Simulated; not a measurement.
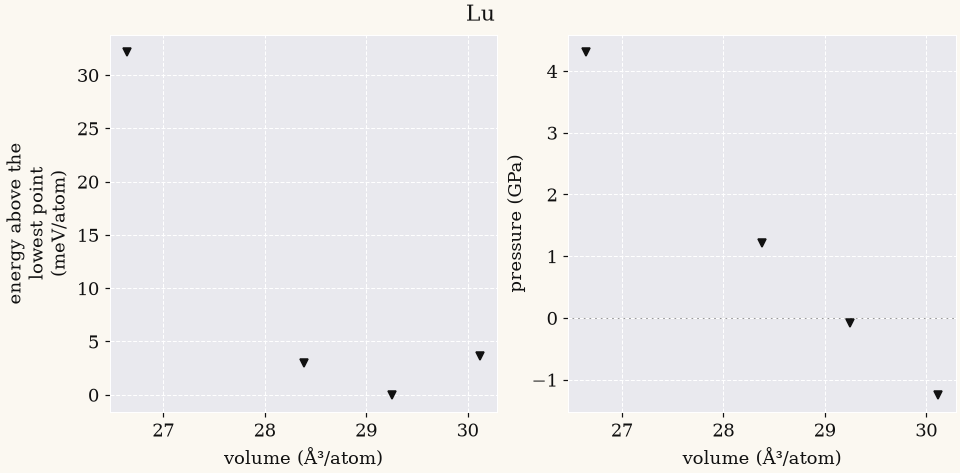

Plotted: energy above the lowest point and pressure against volume for Lu, space group Fm-3m (No. 225) (one of a set of cubic test structures, which need not be the stable phase).

Calculation (development build): equation of state of a cubic crystal from periodic Kohn-Sham density functional theory without spin, third-order Birch-Murnaghan fit to the free energies; pressure of the converged LAPW basis. Level: r2SCAN.

```
                setting                   value
         structure type                     fcc
          atoms in cell                       1
     space group number                     225
       lattice centring  face-centred primitive
                 k mesh                12×12×12
      occupation method             Fermi–Dirac
       occupation width                  0.1 eV
               datasets       all-electron LAPW
      density tolerance                1e-09 eV
                  bands                      22
     dirac inner shells                      no
                nucleus                   point
search for lower states                 default
```

The point at volume 27.51 Å³/atom is left out of the plot. What does the calculation give there?

| volume (Å³/atom) | energy above the lowest point (meV/atom) | pressure (GPa) |
| --- | --- | --- |
| 27.51 | 13.4 | 2.661 |

Keep in mind: cubic model structure, not the ambient form.
